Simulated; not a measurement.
## Energy of Fe along an even scaling of the cell

System: Fe (1 atom in the cell).
Method: DFT, revPBE, plane waves (420 eV) with PAW, scalar-relativistic, no spin polarisation.

The 5 runs differ only in the geometry, by an even scaling of the cell at fixed fractional positions.

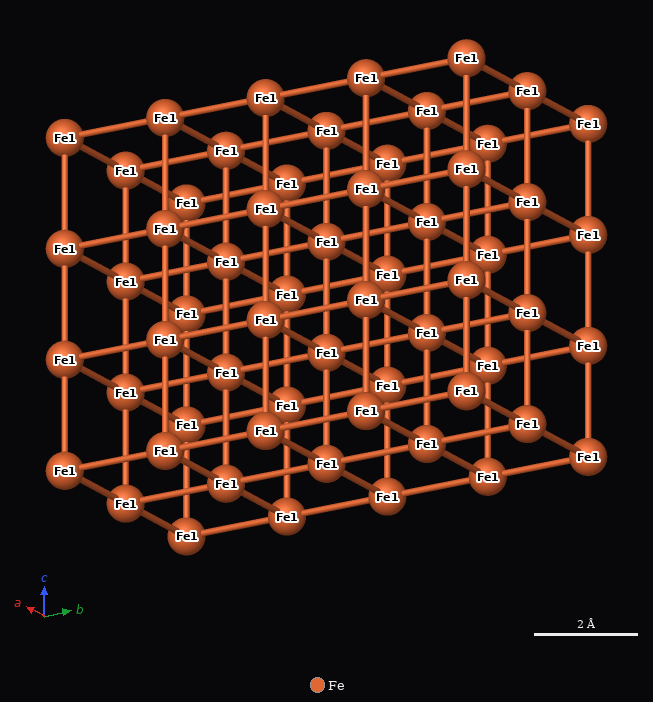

Figure 1. The structure of run 3 (ball-and-stick view of the cell of the calculation, repeated 2 × 4 × 3, seen at an oblique angle; atoms are numbered from 1 in the order of the input).

### Input of run 3
```yaml
crystal:
  lattice:
    - [2.2827131053, 0.0, 0.0]
    - [0.0, 2.2827131053, 0.0]
    - [0.0, 0.0, 2.2827131053]
  atoms:
    - { symbol: Fe, position: [0.0, 0.0, 0.0] }
hamiltonian:
  xc: revpbe
  pseudopotentials:
    kind: paw
    paw:
      Fe: "pseudopotentials/Fe.paw"
basis:
  ecutwfc: 420
  fft_grid_basis: typed
kpoints:
  mp_grid: { grid: [15, 15, 15], shift: [0, 0, 0] }
magnetization:
  spin_polarized: false
scf:
  occupations: { method: fermi_dirac, width: 0.1 }
  lower_state_search: "off"
output:
  stress: true
```

Lattice vectors (Å) and fractional positions of run 3:
```
   2.282713    0.000000    0.000000
   0.000000    2.282713    0.000000
   0.000000    0.000000    2.282713
Fe  0.000000  0.000000  0.000000
```

Run 2 differs from it as follows:
```diff
-    - [2.2827131053, 0.0, 0.0]
-    - [0.0, 2.2827131053, 0.0]
-    - [0.0, 0.0, 2.2827131053]
+    - [2.2201412597, 0.0, 0.0]
+    - [0.0, 2.2201412597, 0.0]
+    - [0.0, 0.0, 2.2201412597]
```

### Results, with one run withheld

| run | volume per atom (Å³) | free energy per atom, from the lowest run given (meV) | pressure (GPa) |
| --- | --- | --- | --- |
| 1 | 10.467 | 130.42 | 32.96 |
| 2 | 10.943 | ? | ? |
| 3 | 11.895 | 0.00 | −0.03 |
| 4 | 12.371 | 10.79 | −6.97 |
| 5 | 13.322 | 84.16 | −16.98 |

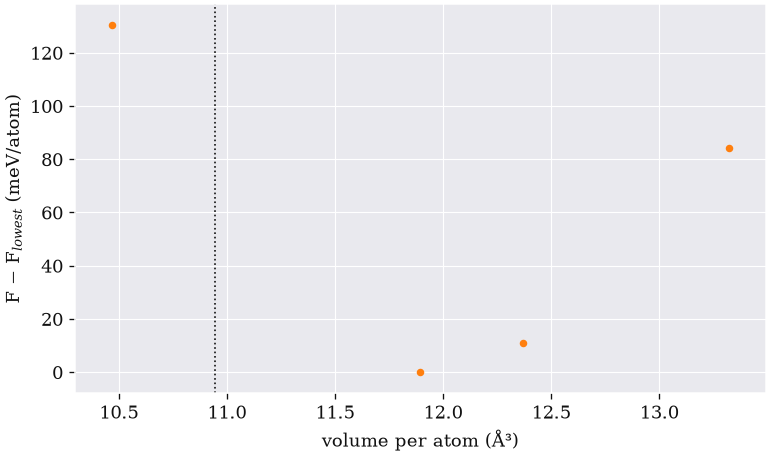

Figure 2. Free energy per atom of the runs given; the dotted line marks run 2.

Estimate the energy of run 2 from the others.

A quadratic polynomial in V^(−2/3) (the Birch–Murnaghan form), fitted to the 4 runs given, misses them by at most 0.32 meV per atom. With x = V^(−2/3) − 0.19145 Å⁻², it reads F = 0.30514 − 284.14 x + 4.3921e+05 x² (meV per atom). At run 2 it gives 54.45 meV per atom, and the run itself gives 53.37. The slope of the fit gives a pressure −dF/dV of 19.32 GPa there, and the run prints 19.45 GPa. The two needn't agree exactly: the fit is approximate, and the printed stress carries an error of its own. The fit has its minimum at 11.907 Å³ per atom, where V d²F/dV² gives 193 GPa: the bulk modulus at this level, since symmetry fixes the shape and the positions.

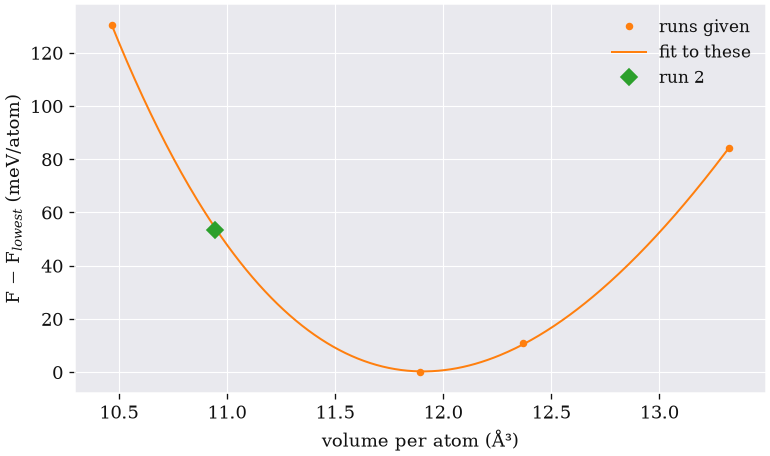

Figure 3. The fit and the withheld run.

### Output, shortened to warnings, some set-up lines, iterations and results (run 2)
```
Basis set: ecut = 420 eV, 203 PW (Γ)
Symmetry: 48 space group operations
k-points: 120 of 3375
Initial density: superposition of atomic densities (neutral atoms: chi_scale 0, normalization atom), corrected by the library's trained network
[...]
SCF iter   1: F=—  HF=-4482.724003 eV  |F-HF|=—  |Δ(HF+E_count)|=         —  Δρ=6.04e-3  dr2=3.35e-3  ethr=1.77e-3  ⟨swp⟩=4.7  Hψ=7232  notcnv=0
SCF iter   2: F=—  HF=-4482.723254 eV  |F-HF|=—  |Δ(HF+E_count)|=   7.49e-4  Δρ=3.50e-3  dr2=1.25e-3  ethr=2.09e-5  ⟨swp⟩=1.0  Hψ=2401  notcnv=0
SCF iter   3: F=—  HF=-4482.723024 eV  |F-HF|=—  |Δ(HF+E_count)|=   2.30e-4  Δρ=4.59e-4  dr2=2.05e-5  ethr=7.81e-6  ⟨swp⟩=1.5  Hψ=1659  notcnv=0
SCF iter   4: F=—  HF=-4482.723015 eV  |F-HF|=—  |Δ(HF+E_count)|=   8.22e-6  Δρ=7.46e-5  dr2=2.45e-7  ethr=1.28e-7  ⟨swp⟩=2.3  Hψ=1979  notcnv=0
SCF iter   5: F=-4482.723015 eV  HF=-4482.723015 eV  |F-HF|=3.24e-9  |Δ(HF+E_count)|=   1.94e-7  Δρ=9.86e-6  dr2=5.07e-9  ethr=1.53e-9  ⟨swp⟩=2.2  Hψ=2095  notcnv=0
SCF iter   6: F=-4482.723015 eV  HF=-4482.723015 eV  |F-HF|=6.37e-12  |Δ(HF+E_count)|=  4.44e-10  Δρ=1.08e-6  dr2=3.49e-11  ethr=3.17e-11  ⟨swp⟩=2.1  Hψ=4557  notcnv=0
SCF 1 converged in 6 iterations: F = -4482.723015 eV  dr2 = 3.49e-11
SCF converged after 6 iterations
Free energy (F): -4482.723015 eV
Harris-Foulkes:  -4482.723015 eV  (|F-HF|=6.37e-12)
Internal energy: -4482.653780 eV  (E = F + TS)
E sigma→0 (E₀):  -4482.688397 eV
Entropy (-TS):   -0.069235 eV (-69.235 meV/atom)
Fermi energy:    19.749927 eV
--- Per-component energies (eV) ---
  E_band       = -198.382434
  E_kinetic    = 357.360049
  E_local      = -2105.103107  (includes V_loc(G=0)·N_el)
  E_nonlocal   = 216.838710
  E_hartree    = 892.904978
  E_xc         = -118.950953
  E_vxc        = -153.132775  (∫ρ·V_xc dr)
  E_paw        = -1370.153986  (= ΣΔE_a)
  E_vpaw       = -300.156209  (= ΣTr[D̂ρ^β])
  E_aug_tail   = 0.000711  (compensation charges beyond the density's cutoff)
  E_ewald      = -2355.515866
  E_core_change = -0.034316  (= ΣΔE_core)
  E_smearing   = -0.069235  (= −TS)
  E_closure    = -0.000000  (closes the sum)
  Σ components = -4482.723015   (vs F -4482.723015, Δ=0.00e0)
--- Stress (GPa, compression-positive) ---
       19.445438       0.000000       0.000000
        0.000000      19.445438       0.000000
        0.000000       0.000000      19.445438
  P = ⅓ Tr σ = 19.4454 GPa (194.454 kbar)
```

Notes: The run has no spin polarisation, so a magnetic state may lie lower.

Run times: 5 timed runs behind this (revPBE equation of state) needed 0.6 to 0.68 s of wall time each (median 0.63 s), on 2 threads of Arm Neoverse V2. The hosts were shared, and the program was a development build.
